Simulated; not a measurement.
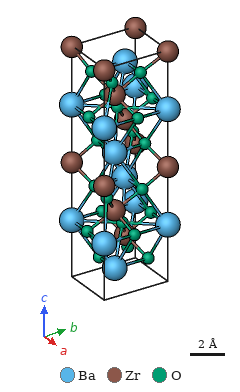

A crystal of BaZrO3 (built on the NaNbO3-161 type type), before the relaxation. A ball-and-stick model of the conventional cell (3 times the calculation's cell), seen slightly off an axis. Lengths and directions refer to the drawn axes.

Method: DFT, r2SCAN+rVV10, plane waves, PAW.

Input
```yaml
crystal:
  lattice:
    - [2.9558384032, 1.7065540961, 4.8163366408]
    - [-2.9558384032, 1.7065540961, 4.8163366408]
    - [0.0, -3.4131081971, 4.8163366391]
  atoms:
    - { symbol: Ba, position: [0.7442970083, 0.7442970083, 0.7442970083] }
    - { symbol: Ba, position: [0.2442970083, 0.2442970083, 0.2442970083] }
    - { symbol: Zr, position: [0.994298287, 0.994298287, 0.994298287] }
    - { symbol: Zr, position: [0.494298287, 0.494298287, 0.494298287] }
    - { symbol: O, position: [0.744304212, 0.2707796309, 0.2178218619] }
    - { symbol: O, position: [0.2178218619, 0.744304212, 0.2707796309] }
    - { symbol: O, position: [0.2707796309, 0.2178218619, 0.744304212] }
    - { symbol: O, position: [0.7707796309, 0.244304212, 0.7178218619] }
    - { symbol: O, position: [0.244304212, 0.7178218619, 0.7707796309] }
    - { symbol: O, position: [0.7178218619, 0.7707796309, 0.244304212] }
kpoints:
  mp_grid: { grid: [6, 6, 6] }
hamiltonian:
  xc: r2scan
  dispersion: rvv10
scf:
  occupations: { method: fermi_dirac, width: 0.03 }
relax:
  f_tol: 0.01
  cell: {}
  max_steps: 120
```

Command:
```bash
dft run input.yaml --threads 4 --pin off --max-ram 4608MiB --backend cpu --events-out ev --progress --plain --runs-dir out
```

Predict the outcome.

The largest moves relative to the cell, 0.078 Å, are those of O5, O6, O7, O8, O9 and O10. O6 goes along [1 1 0]. Zr and Ba stay in place. The volume changes by +1.1 %, with a = b 5.912 → 5.930 Å (+0.3 %), c 14.449 → 14.517 Å (+0.5 %). Near-neighbour distances that change, for instance: Ba1–O5 2.799 → 2.886 Å, Ba1–O5 (another image) 3.112 → 3.045 Å, Ba1–O10 2.956 → 2.965 Å. Bond angles that change, for instance: Zr3–O7–Zr4 171.4° → 175.7°, Ba2–O7–Ba2 173.9° → 176.9°, Ba1–O7–Zr3 94.3° → 92.2°. The space group stays R-3c (No. 167). After 5 accepted moves (6 points after the start) the energy has fallen by 1.4 meV per atom. Largest force component: 0.031 eV/Å at the start, 0.00052 eV/Å at the end. The pressure goes from 1.61 to −0.01 GPa. The SCF was repeated once at an unchanged geometry on a basis and grid sized afresh for the cell, which shifted the energy by 0.1 meV per atom at most. The run took 81 s on 4 threads of Arm Neoverse V1, with other jobs on the host, peak memory 1.2 GiB.

History of the run:

| step | E − E(0), meV/atom | largest force component, eV/Å | pressure, GPa | volume, Å³/atom | note |
| --- | --- | --- | --- | --- | --- |
| 0 | 0.00 | 0.0310 | 1.61 | 14.577 |  |
| 1 | -0.56 | 0.0287 | -1.07 | 14.816 |  |
| 2 | -0.99 | 0.0218 | -0.15 | 14.737 |  |
| 3 | -1.15 | 0.0120 | 0.09 | 14.720 |  |
| 4 | -1.18 | 0.0029 | 0.14 | 14.725 |  |
| 5 | -1.29 | 0.0005 | 0.00 | 14.739 |  |
| 6 | -1.35 | 0.0005 | -0.01 | 14.739 | same geometry, new basis |

The structure at the end:

```
Ba Zr O
1.0
     2.96521    1.71197    4.83916
    -2.96521    1.71197    4.83916
     0.00000   -3.42393    4.83916
Ba Zr O
2 2 6
Direct
  0.74430 0.74430 0.74430
  0.24430 0.24430 0.24430
  0.99430 0.99430 0.99430
  0.49430 0.49430 0.49430
  0.74430 0.25768 0.23092
  0.23092 0.74430 0.25768
  0.25768 0.23092 0.74430
  0.75768 0.24430 0.73092
  0.24430 0.73092 0.75768
  0.73092 0.75768 0.24430
```

After the run, drawn alike:

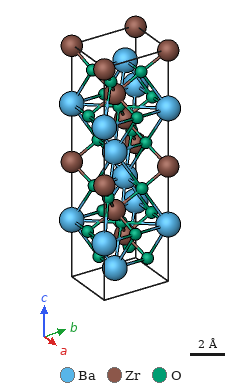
